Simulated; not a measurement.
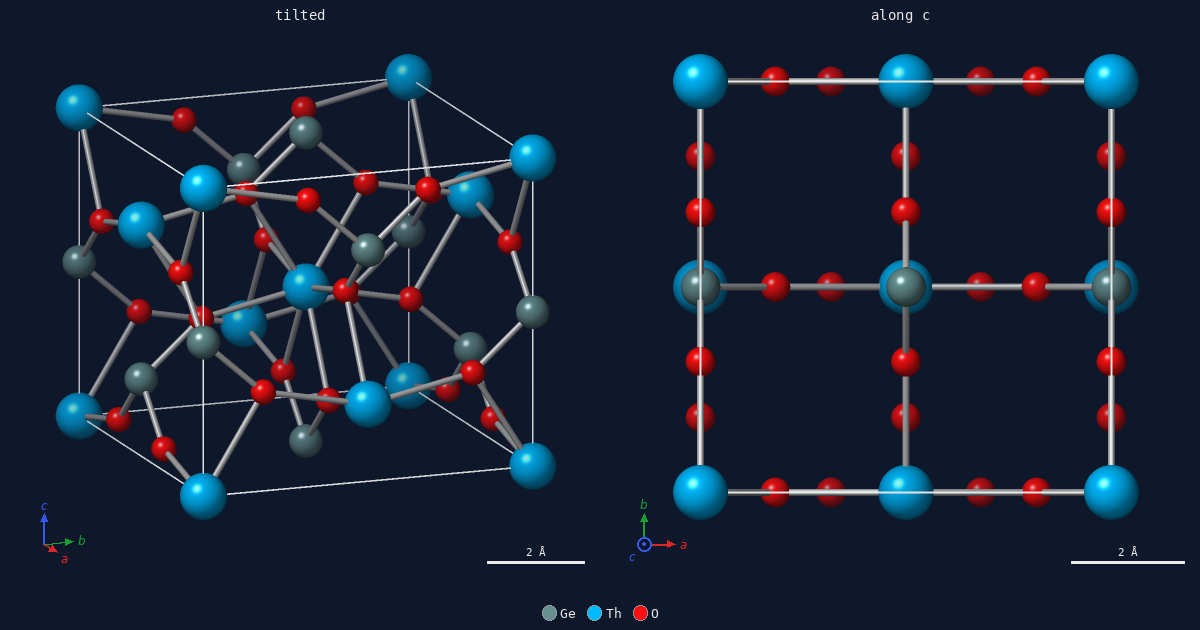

Figure: ball-and-stick view slightly off an axis and along the c axis. One conventional unit cell is outlined, and atoms on its boundary appear in each equivalent place.

ThGeO$_{4}$, space group I4_1/amd (No. 141), a = 7.308 Å, b = 7.308 Å, c = 6.597 Å, α = 90.00°, β = 90.00°, γ = 90.00°. It derives from a structure type known for this compound. Earlier steps of the study may have refined or changed the cell and positions. The program was used for an electronic-structure calculation on it.

This one geometry was computed with an electronic-structure code (DFT, plane waves, PAW) at five levels of theory: PBEsol, r2SCAN, PBE with spin-orbit coupling, PBE and LDA.

**Which level gives the highest pressure at this volume, and what does that say about its equilibrium volume?**

Highest: PBE with spin-orbit coupling (-0.1 GPa) and PBE (0.0 GPa), which points to the largest equilibrium volume. Lowest, with the smallest volume: LDA (-8.9 GPa). Levels within 0.5 GPa of each other can't be told apart.

**How does the band gap change with the level of theory?**

LDA: a gap of 3.71 eV on the k-mesh; PBEsol: a gap of 3.77 eV on the k-mesh; PBE with spin-orbit coupling: a gap of 3.81 eV on the k-mesh; PBE: a gap of 3.88 eV, indirect; r2SCAN: a gap of 4.48 eV on the k-mesh.

**Collect the results in a table.**

| level | cutoff (eV) | k-mesh of the run's cell | gap (eV) | pressure (GPa) |
| --- | --- | --- | --- | --- |
| PBEsol | 420 | 4×4×4 | 3.77 | -4.9 |
| r2SCAN | 500 | 4×4×4 | 4.48 | -3.9 |
| PBE with spin-orbit coupling | 420 | 4×4×4 | 3.81 | -0.1 |
| PBE | 420 | 4×4×4 | 3.88 | 0.0 |
| LDA | 420 | 4×4×4 | 3.71 | -8.9 |

Gaps are taken on the k-mesh, the band path or extra points of each run.

Wall time of the runs with 12 atoms in the input: LDA single point, 6.3 s; PBEsol single point, 6.7 s; r2SCAN single point, 14 s; PBE single point, 24 s; PBE single point with spin-orbit coupling, 30 s. They ran on 8 threads (processor not recorded). The times give a sense of scale, and aren't a controlled comparison. The program was a development build.
